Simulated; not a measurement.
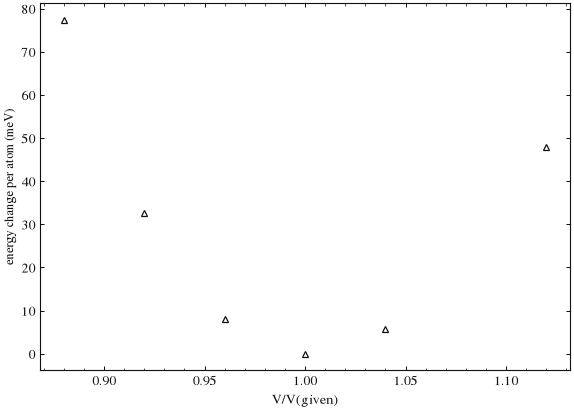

Plotted: energy change per atom against V/V(given) for P, space group P6_3/mmc (No. 194).

Cell as given: a = 3.307 Å, b = 3.307 Å, c = 3.243 Å, α = 90.00°, β = 90.00°, γ = 120.00°; 2 atoms.

Method: plane-wave DFT, scalar-relativistic PAW made under PBE with cores redone for the functional, no dispersion; the given relaxed cell is scaled uniformly, energy at zero smearing counts from the unscaled cell, pressure at the given Fermi-Dirac smearing is positive in compression. Level: RPBE, no spin polarisation.

wave cutoff 420 eV; smearing width 0.1 eV; k mesh 12×12×11.

V(given) is 15.36 Å³/atom.

The point at V/V(given) 1.08 is left out of the plot. What does the calculation give there?

```csv
V/V(given),energy change per atom (meV)
1.08,22.40
```

Run times: 7 timed runs behind this (RPBE equation of state; inputs of 2 atoms) needed 0.54 to 0.73 s of wall time each (median 0.56 s), on 2 threads of AMD EPYC 9R45 (Zen 5). The hosts were shared with other jobs. The program was a development build.
